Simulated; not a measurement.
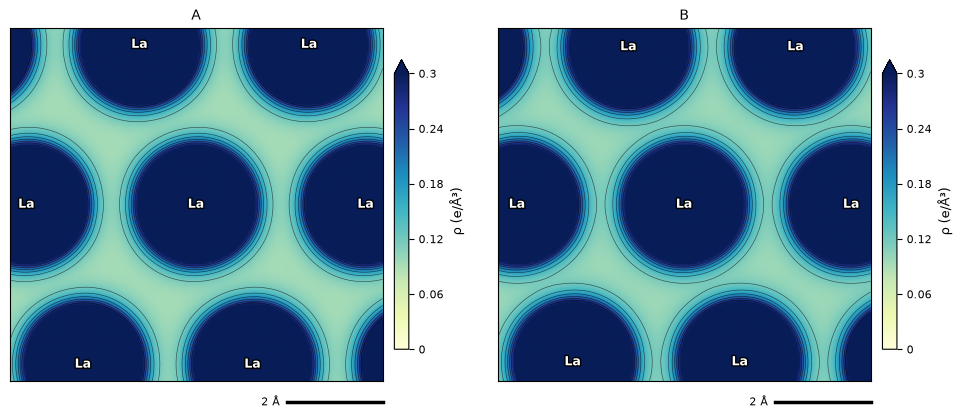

La. The valence charge density (pseudo) of two cells that differ in size, on the (010) plane of each (indices in the axes of the calculation cell), at one length scale and on one colour scale; one has 33.4 and the other 34.9 Å³ an atom.

These are results of DFT, PBE, plane waves (420 eV) with PAW, scalar-relativistic, not measurements.

In a PAW calculation such maps are meaningful between the atoms, not at the nuclei.

The larger cell:

```
La
1.0
    -2.05828    2.05828    2.05828
     2.05828   -2.05828    2.05828
     2.05828    2.05828   -2.05828
La
1
Cartesian
  0.0000 0.0000 0.0000
```

The smaller cell: a = 3.513 Å, b = 3.513 Å, c = 3.513 Å, α = 109.47°, β = 109.47°, γ = 109.47°.

Which is the denser cell? Describe the effect of the change.

Answer. Panel B is the smaller cell, by 4 % in volume. From the larger cell to the smaller, the shortest La–La contact goes from 3.57 to 3.51 Å, and the density at its midpoint from 0.11 to 0.12 e/Å³; the pressure goes from 2.4 to 3.9 GPa.

Of two timed runs behind this (PBE equation of state), the shorter took 4.3 s of wall time and the longer 4.5 s, on 2 threads of Arm Neoverse V2. Launch command: `dft run input.yaml --threads 2 --pin off --max-ram 6144MiB --backend cpu --events-out ev --progress --plain --runs-dir out`. The hosts were shared, and the program was a development build.
